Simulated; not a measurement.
System: NaCl, space group P6_3/mmc (No. 194), 4 atoms in the cell.

```cif
data_structure
_symmetry_space_group_name_H-M 'P6_3/mmc'
_symmetry_Int_Tables_number 194
_cell_length_a 4.7790
_cell_length_b 4.7790
_cell_length_c 5.6583
_cell_angle_alpha 90.000
_cell_angle_beta 90.000
_cell_angle_gamma 120.000
_cell_volume 111.91
loop_
_atom_site_label
_atom_site_type_symbol
_atom_site_symmetry_multiplicity
_atom_site_Wyckoff_symbol
_atom_site_fract_x
_atom_site_fract_y
_atom_site_fract_z
_atom_site_occupancy
Na1 Na 2 d 0.33333 0.66667 0.75000 1
Cl1 Cl 2 c 0.33333 0.66667 0.25000 1
```

Level of theory: DFT, PBE, all-electron LAPW, scalar-relativistic, no spin polarisation, 10×10×6 k mesh, Fermi-Dirac smearing of 0.03 eV.

What will the band structure look like? The path is Γ–M–K–Γ–A–L–H–A–L.

An insulator. The gap along this path is 4.74 eV and direct: both edges lie at Γ. The top valence level at Γ is a single band, not degenerate (spin aside). The top valence band spans 0.5 eV and the lowest conduction band 3.3 eV. The direct gaps are 7.44 eV at M, 7.80 eV at K and 8.13 eV at H.

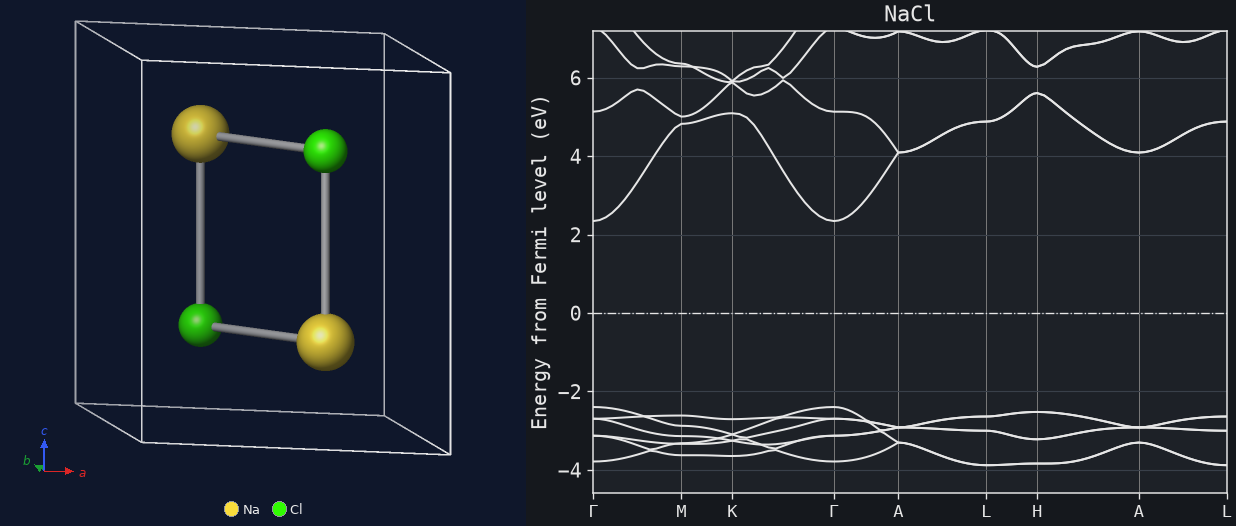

Band structure, beside the structure. Energies are counted from the Fermi level. The path runs straight from each named point to the next.

Timing: the run behind this (4 atoms in its input) took 47 s of wall time on one thread (processor not recorded). Launch command: `dft run input.yaml --threads 1 --pin off --max-ram 3072MiB --backend cpu --events-out ev --progress --plain --runs-dir out`. The program was a development build.
